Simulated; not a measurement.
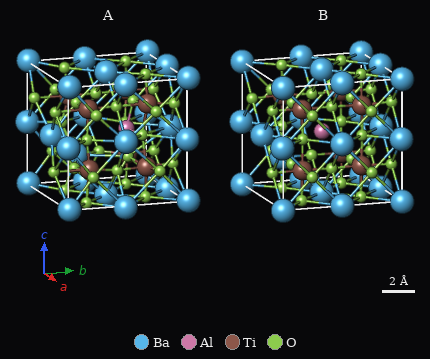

Two geometries of a defect cell of composition Ba$_{8}$AlTi$_{7}$O$_{24}$, drawn at one scale. One is the start of a relaxation, the other its converged end. Style: ball-and-stick. Shown: the cell of the calculation (origin shifted), slightly off an axis.

Computed with an electronic-structure code, DFT, PBEsol, PAW, plane waves. (plane-wave cutoff 420 eV; k-point mesh 1 × 1 × 1; mesh shifted by (0.25, 0.25, 0.25); collinear spin; atoms relaxed in a fixed cell; force threshold 0.03 eV/Å; at most 80 steps)

### Which one is relaxed?

Structure A is the relaxed one. Over 17 geometry steps the energy falls by 10.516 eV per cell of the calculation. Largest force component: 6 eV/Å at the start, 0.03 eV/Å at the end. The Al atom moves most: 1.30 Å along +b. Largest moves by element: Al 1.30 Å, O 1.06 Å, Ba 0.62 Å, Ti 0.15 Å. The cell stays as it was. Some distances before and after: Ba–O 4.452 → 3.330 Å, Al–O 2.841 → 1.811 Å, Al–Ba 3.950 → 2.923 Å, Al–O 2.794 → 1.803 Å. New near contacts form: Al–O (2.77 → 1.81 Å), Al–O (2.77 → 1.84 Å), Al–O (2.79 → 1.80 Å), Al–O (2.84 → 1.81 Å). Near contacts open: Ba–O (2.82 → 3.75 Å). Among the angles between lasting bonds that change: Ba–O–Ti 179.7° → 115.4°, O–Ba–O 89.7° → 141.5°, O–Ba–O 179.3° → 137.5°. The program noted that the starting moments weren't kept.

Limits of the set-up: the periodic images lie only 7.9 Å apart, so the values are limited by the cell's size.

Timing: the run behind this (40 atoms in its input, 3 SCF iterations) took 5.6 min on 7 threads of Arm Neoverse V2. Command: `dft run in.yaml --threads 7 --pin off --max-ram 13300MiB --runs-dir r --events-out ev --progress --plain`. The host was shared, so the time is rough. The program was a development build.
